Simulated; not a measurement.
Run report: CsPbBr₃, band-structure calculation

The run: band-structure calculation of CsPbBr₃ (P4/mmm, 5 atoms in the cell). Method and program: DFT, PBE, plane waves, PAW, no spin polarisation.

The structure was built on a prototype by a generator; it need not be a known phase. The geometry comes from this level: r2SCAN (a point of a series of strains). It belongs to a series of runs on one base structure; here: uniaxial_z strain -1.0%.

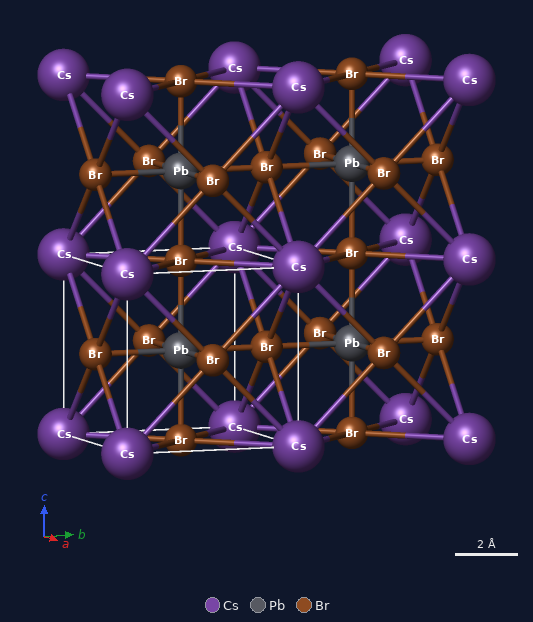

Figure 1. The structure (ball-and-stick view of the cell of the calculation, repeated 1 × 2 × 2, seen slightly off an axis). An atom can appear more than once, as a periodic image.

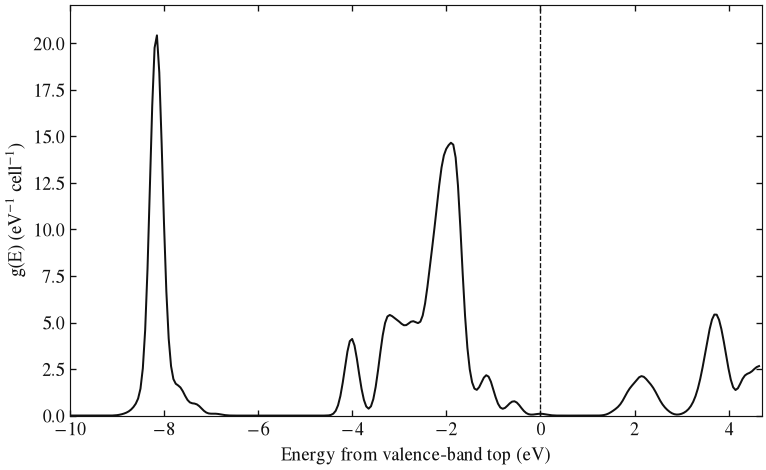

Figure 2. Density of states (the curve is built from the levels of the k mesh with Gaussians 0.3 eV wide, which also blur the band edges), with energies from the valence-band top. There is a gap of 1.61 eV on the k-point mesh. Small ripples come from the finite k-point mesh.

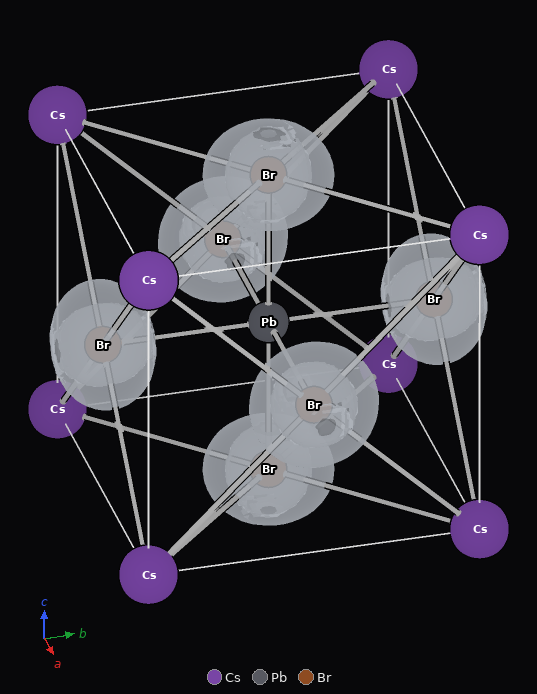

Figure 3. Isosurface of the electron localisation function at 0.85 (grey), seen at an oblique angle. Only the valence region is drawn (cores and ρ < 0.01 e/Å³ removed). Sticks mark near contacts. The outline is the cell set on symmetry axes. Values along some short contacts: Pb–Br (2.94 Å): the ELF peaks at about 0.85 in the valence shell of Br, 0.8 Å from its nucleus, and drops to about 0.20 between the two atoms. The plotted fields are those of the smooth pseudo-waves, so they aren't physical inside the PAW spheres.

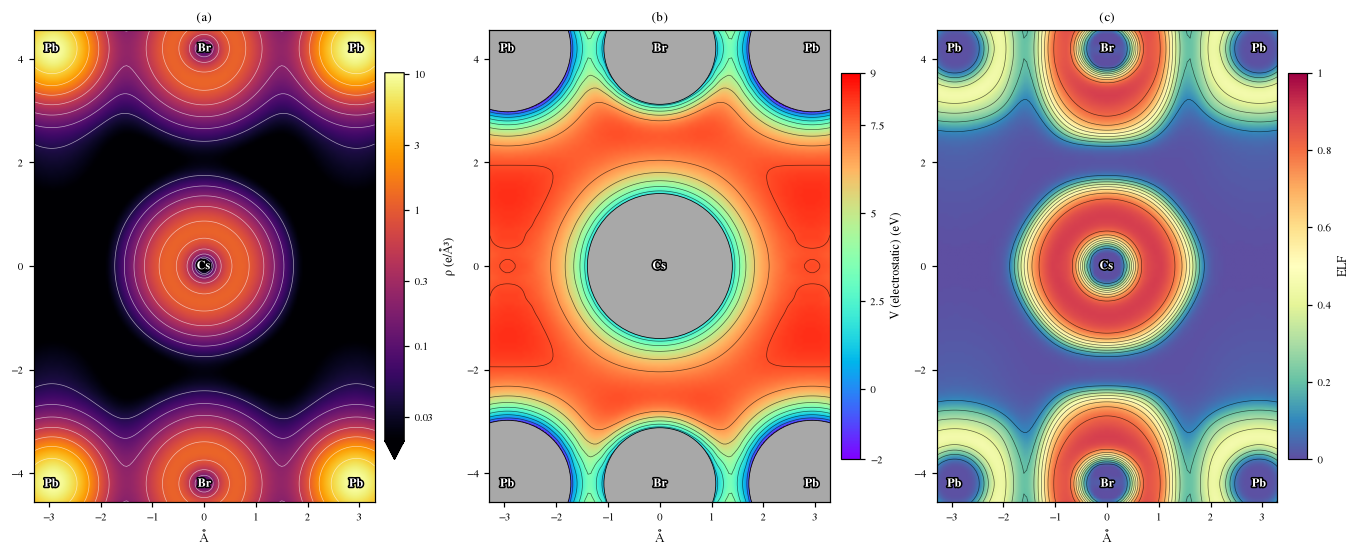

Figure 4. (a) valence electron density; (b) electrostatic potential energy of an electron; (c) electron localisation function on the (110) plane of the conventional cell. Grey discs, where drawn, cover atomic cores. Pb–Br (2.94 Å): the density is about 0.24 e/Å³ at the midpoint; the ELF peaks at about 0.85 in the valence shell of Br, 0.8 Å from its nucleus, and drops to about 0.20 between the two atoms. Cs–Br (4.20 Å): ρ at the midpoint is about 0.02 e/Å³; the ELF is about 0 at the midpoint, as expected for ionic bonding with no shared pair. Away from the nuclei the density in this plane falls to 0.004 e/Å³ at its lowest. The strong features right at Cs lie inside the PAW spheres (semicore, d or f shells) and say nothing about bonding. Outside the cores the potential energy rises away from the atoms and is highest about 2.2 Å from the nearest atoms; outside the discs it spans about 9 eV, and its zero is arbitrary.

The input that produced these results follows, with the program's output.

Input:
```yaml
crystal:
  lattice:
    - [5.9429613195, 0.0, 0.0]
    - [0.0, 5.9429613195, 0.0]
    - [0.0, 0.0, 5.8835317063]
  atoms:
    - { symbol: Cs, position: [0.0, 0.0, 0.0] }
    - { symbol: Pb, position: [0.5, 0.5, 0.5] }
    - { symbol: Br, position: [0.5, 0.5, 0.0] }
    - { symbol: Br, position: [0.5, 0.0, 0.5] }
    - { symbol: Br, position: [0.0, 0.5, 0.5] }
kpoints:
  mp_grid: { grid: [4, 4, 4] }
  band_path:
    path: [[0.0, 0.0, 0.0], [0.0, 0.5, 0.0], [0.5, 0.5, 0.0], [0.5, 0.5, 0.5]]
    npoints: 1
hamiltonian:
  xc: pbe
scf:
  occupations: { method: fermi_dirac, width: 0.02 }
  n_extra_bands: 5
output:
  forces: true
  stress: true
  eigenvalues: true
  write_density: true
  write_potential: true
  elf: true
  volumetric_format: npy
```

Launch command:
```bash
dft run input.yaml --threads 2 --pin off --max-ram 18432MiB --backend cpu --events-out ev --progress --plain --runs-dir out
```

Output:
```
scf.n_extra_bands = 5 over 22 filled bands (N_el = 44.0): the run solves 27 bands
Engine: dft, x86_64-unknown-linux-gnu
Pseudopotentials: kind: paw
Pseudopotential: Cs, paw, valence charge 9, recommended cutoff 420 eV (normal), Cs.paw
Pseudopotential: Pb, paw, valence charge 14, recommended cutoff 420 eV (normal), Pb.paw
Pseudopotential: Br, paw, valence charge 7, recommended cutoff 420 eV (normal), Br.paw
Functional definition: PBE
  parameter kappa = 0.804
  parameter beta = 0.06672455060314922
  exchange = pbe_x(kappa = kappa, mu = beta*pi^2/3)
  correlation = pbe_c(beta = beta)
Crystal: 5 atoms, lattice volume = 207.799 Å³
Basis set: ecut = 420 eV, 4019 PW (Γ), exchange–correlation on 80×80×80 points (8 copies of the dense FFT grid, shifted against one another)
Bands: 27, of which v1, the nominal top of the filled ones, is band 22 counted from 1 (21 counted from 0)
Symmetry: 16 space group operations
Space group: P4/mmm (ITA 123), of the structure as read, at distance tolerance 5.9e-5 Å
k-points: 18 of 64
Non-local potential: Cs, projectors of the file, l = 0: 3, l = 1: 2, l = 2: 2, l = 3: 2
Non-local potential: Pb, projectors of the file, l = 0: 2, l = 1: 2, l = 2: 2, l = 3: 2
Non-local potential: Br, projectors of the file, l = 0: 2, l = 1: 2, l = 2: 2
PAW form: soft (Blöchl's): semilocal exchange-correlation on the pseudo side does not see the compensation charge
PAW one-centre angular grid: Cs, 194 points (default); XC on 64 Gauss nodes
PAW one-centre angular grid: Pb, 590 points (default); XC on 64 Gauss nodes
PAW one-centre angular grid: Br, 110 points (default); XC on 64 Gauss nodes
Initial density: superposition of atomic densities (neutral atoms: chi_scale 0, normalization atom), corrected by the library's trained network
Initial wavefunctions: pseudopotential atomic-orbital guess
Functional: x = pbe(κ = 0.804, μ = 0.2195149727645171), c = pbe(β = 0.06672455060314922)
SCF iter   1: F=—  HF=-25933.225164 eV  |F-HF|=—  |Δ(HF+E_count)|=         —  Δρ=5.73e-4  dr2=1.02e-3  ethr=1.77e-3  ⟨swp⟩=9.3  Hψ=2676  notcnv=0
preconditioner: auto → Resta (q_TF=auto, 2.106 Å⁻¹)  ε∞=2.7  [insulator: Δε(μ)=1.621 eV  Ē_g=12.733 eV  σ=0.020 eV  W_gap=1.00  n_scr=26 (ndim 8)  ℏωp=16.7 eV  f_vac=0.055  D(μ)=0.00/eV (n_scr^D=0)  ε∞_Penn≈2.7]
SCF iter   2: F=—  HF=-25933.224843 eV  |F-HF|=—  |Δ(HF+E_count)|=   3.21e-4  Δρ=2.89e-4  dr2=1.98e-4  ethr=2.31e-6  ⟨swp⟩=3.2  Hψ=1389  notcnv=0  defer=14
SCF iter   3: F=—  HF=-25933.224918 eV  |F-HF|=—  |Δ(HF+E_count)|=   7.54e-5  Δρ=9.10e-5  dr2=1.36e-5  ethr=4.50e-7  ⟨swp⟩=2.0  Hψ=843  notcnv=0  defer=14
SCF iter   4: F=—  HF=-25933.224982 eV  |F-HF|=—  |Δ(HF+E_count)|=   6.42e-5  Δρ=3.33e-5  dr2=2.46e-6  ethr=3.09e-8  ⟨swp⟩=2.0  Hψ=768  notcnv=0  defer=14
SCF iter   5: F=—  HF=-25933.224989 eV  |F-HF|=—  |Δ(HF+E_count)|=   6.38e-6  Δρ=5.47e-6  dr2=1.19e-7  ethr=5.60e-9  ⟨swp⟩=2.0  Hψ=790  notcnv=0  defer=14
SCF iter   6: F=-25933.224989 eV  HF=-25933.224989 eV  |F-HF|=8.23e-9  |Δ(HF+E_count)|=   2.94e-7  Δρ=9.80e-7  dr2=2.40e-9  ethr=2.27e-10  ⟨swp⟩=15.2  Hψ=4011  notcnv=0
SCF 1 converged in 6 iterations: F = -25933.224989 eV  dr2 = 2.40e-9
  greatest PAW one-centre occupation: 0.982 electrons in one spin orbital (limit 2), on the Pb atom at site 1 (counted from 0), in its partial waves of l = 2
NSCF: frozen V_eff on 4 k-points
SCF converged after 6 iterations
Free energy (F): -25933.224989 eV
Harris-Foulkes:  -25933.224989 eV  (|F-HF|=8.23e-9)
Internal energy: -25933.224989 eV  (E = F + TS)
E sigma→0 (E₀):  -25933.224989 eV
Fermi energy:    4.262926 eV
--- Per-component energies (eV) ---
  E_band       = -250.038216
  E_kinetic    = 829.140513
  E_local      = -2689.854244  (includes V_loc(G=0)·N_el)
  E_nonlocal   = 591.024201
  E_hartree    = 987.610525
  E_xc         = -1189.542450
  E_vxc        = -570.414823  (∫ρ·V_xc dr)
  E_paw        = -22209.291020  (= ΣΔE_a)
  E_vpaw       = -385.154697  (= ΣTr[D̂ρ^β])
  E_aug_tail   = 0.000046  (compensation charges beyond the density's cutoff)
  E_ewald      = -2252.312560
  E_smearing   = -0.000000  (= −TS)
  E_closure    = 0.000000  (closes the sum)
  Σ components = -25933.224989   (vs F -25933.224989, Δ=0.00e0)
--- Forces (eV/Å), atoms counted from 1 ---
  atom   1  Cs     0.00000000     0.00000000     0.00000000
  atom   2  Pb     0.00000000    -0.00000000    -0.00000000
  atom   3  Br     0.00000000    -0.00000000    -0.00000000
  atom   4  Br     0.00000000    -0.00000000    -0.00000000
  atom   5  Br     0.00000000     0.00000000     0.00000000
  max |Σ_I F_I| component: 3.42e-28 eV/Å
--- Stress (GPa, compression-positive) ---
        0.760818       0.000000       0.000000
        0.000000       0.760818       0.000000
        0.000000       0.000000       1.211569
  P = ⅓ Tr σ = 0.9111 GPa (9.111 kbar)
--- Band table (eV; the first three rows and the last of 18) ---
  k-point 0: bands = ["-17.9094", "-13.3408", "-13.3288", "-13.1981", "-13.1960", "-13.1960", "-11.1387", "-10.4845", "-10.4795", "-4.7016", "-4.7016", "-4.6995", "-3.4484", "-0.6936", "-0.6275", "-0.6275", "1.4615", "1.4615", "1.4762", "1.5732", "1.5732", "1.5736", "6.5796", "7.7047", "7.7268", "8.4381", "8.4728"]
  k-point 1: bands = ["-17.9089", "-13.3287", "-13.3107", "-13.1981", "-13.1965", "-13.1965", "-11.0734", "-10.6029", "-10.4786", "-4.6960", "-4.6960", "-4.6959", "-3.8888", "-0.5783", "-0.5783", "0.2554", "1.3898", "1.3898", "1.4113", "1.5191", "1.5191", "1.5885", "7.1336", "7.8345", "8.0936", "8.1641", "8.6361"]
  k-point 2: bands = ["-17.9084", "-13.3287", "-13.2798", "-13.1981", "-13.1970", "-13.1970", "-10.9242", "-10.8063", "-10.4777", "-4.6926", "-4.6904", "-4.6904", "-4.1946", "-0.5252", "-0.5252", "0.8577", "1.3052", "1.3052", "1.3495", "1.4761", "1.4761", "2.1554", "6.1057", "8.0226", "8.6233", "8.7124", "8.7124"]
  k-point 17: bands = ["-17.9070", "-13.2499", "-13.2468", "-13.1997", "-13.1978", "-13.1978", "-10.8034", "-10.7596", "-10.7596", "-5.3171", "-4.7330", "-4.7305", "-4.7305", "0.7690", "0.7690", "0.7978", "1.3352", "1.3385", "1.9244", "1.9334", "1.9334", "3.4666", "5.0735", "5.0735", "5.1405", "8.0742", "8.7387"]
```

File rho_z.tsv:
```
# z_ang	rho[e/angstrom^3]
# format = dft-planar-average/11
# lattice	5.942961320	0.000000000	0.000000000
# lattice	0.000000000	5.942961320	0.000000000
# lattice	0.000000000	0.000000000	5.883531706
# sites	5
# site	55	0.000000000	0.000000000	0.000000000
# site	82	2.971480660	2.971480660	2.941765853
# site	35	2.971480660	2.971480660	0.000000000
# site	35	2.971480660	0.000000000	2.941765853
# site	35	0.000000000	2.971480660	2.941765853
0.000000	2.435772e-1
0.147088	2.430501e-1
0.294177	2.393256e-1
0.441265	2.266421e-1
0.588353	2.000982e-1
0.735441	1.619311e-1
0.882530	1.212438e-1
1.029618	8.717919e-2
1.176706	6.410172e-2
1.323795	5.220461e-2
1.470883	5.044758e-2
1.617971	5.858130e-2
1.765060	7.796182e-2
1.912148	1.115854e-1
2.059236	1.632791e-1
2.206324	2.348615e-1
2.353413	3.206627e-1
2.500501	4.073875e-1
2.647589	4.819057e-1
2.794678	5.340058e-1
2.941766	5.532275e-1
3.088854	5.340058e-1
3.235942	4.819057e-1
3.383031	4.073875e-1
3.530119	3.206627e-1
3.677207	2.348615e-1
3.824296	1.632791e-1
3.971384	1.115854e-1
4.118472	7.796182e-2
4.265560	5.858130e-2
4.412649	5.044758e-2
4.559737	5.220461e-2
4.706825	6.410172e-2
4.853914	8.717919e-2
5.001002	1.212438e-1
5.148090	1.619311e-1
5.295179	2.000982e-1
5.442267	2.266421e-1
5.589355	2.393256e-1
5.736443	2.430501e-1
```

File v_z.tsv:
```
# z_ang	v_es[eV]	v_tot[eV]
# format = dft-planar-average/11
# xc	pbe
# density_cutoff_ev	1680
# datasets	Cs=:simpson_from_first_knot:soft	Pb=:simpson_from_first_knot:soft	Br=:simpson_from_first_knot:soft
# lattice	5.942961320	0.000000000	0.000000000
# lattice	0.000000000	5.942961320	0.000000000
# lattice	0.000000000	0.000000000	5.883531706
# sites	5
# site	55	0.000000000	0.000000000	0.000000000
# site	82	2.971480660	2.971480660	2.941765853
# site	35	2.971480660	2.971480660	0.000000000
# site	35	2.971480660	0.000000000	2.941765853
# site	35	0.000000000	2.971480660	2.941765853
0.000000	-7.483545e-1	-9.632096e0
0.147088	-5.428827e-1	-9.287947e0
0.294177	6.981598e-2	-8.302809e0
0.441265	1.073483e0	-6.797006e0
0.588353	2.387328e0	-4.949157e0
0.735441	3.802465e0	-3.022438e0
0.882530	5.034721e0	-1.307332e0
1.029618	5.932195e0	2.796930e-2
1.176706	6.512527e0	9.410192e-1
1.323795	6.816678e0	1.411751e0
1.470883	6.904208e0	1.427302e0
1.617971	6.792215e0	1.104753e0
1.765060	6.456382e0	3.553859e-1
1.912148	5.809738e0	-9.362413e-1
2.059236	4.565396e0	-2.923809e0
2.206324	2.487081e0	-5.782036e0
2.353413	-1.043154e-1	-9.161023e0
2.500501	-2.556792e0	-1.245833e1
2.647589	-4.409230e0	-1.511044e1
2.794678	-5.515383e0	-1.679326e1
2.941766	-5.879459e0	-1.736349e1
3.088854	-5.515383e0	-1.679326e1
3.235942	-4.409230e0	-1.511044e1
3.383031	-2.556792e0	-1.245833e1
3.530119	-1.043154e-1	-9.161023e0
3.677207	2.487081e0	-5.782036e0
3.824296	4.565396e0	-2.923809e0
3.971384	5.809738e0	-9.362413e-1
4.118472	6.456382e0	3.553859e-1
4.265560	6.792215e0	1.104753e0
4.412649	6.904208e0	1.427302e0
4.559737	6.816678e0	1.411751e0
4.706825	6.512527e0	9.410192e-1
4.853914	5.932195e0	2.796930e-2
5.001002	5.034721e0	-1.307332e0
5.148090	3.802465e0	-3.022438e0
5.295179	2.387328e0	-4.949157e0
5.442267	1.073483e0	-6.797006e0
5.589355	6.981598e-2	-8.302809e0
5.736443	-5.428827e-1	-9.287947e0
```

Key numbers:

| quantity | value |
| --- | --- |
| outcome | converged |
| space group (tolerance 0.01 Å) | P4/mmm (123) |
| electrons treated | 44 |
| free energy | −25933.2250 eV |
| Fermi energy | 4.263 eV |
| gap on the k-point mesh | 1.61 eV |
| pressure | 0.91 GPa |
| largest force (length of the vector) | under 0.001 eV/Å |
| hardware | 2 threads of AMD EPYC (Zen 3), 264 GiB of memory available, shared host |
| wall time | 2.8 s (CPU time 5.3 s) |
| peak memory | 0.62 GiB |

Remarks:

Spin–orbit coupling is left out, which matters for Pb.
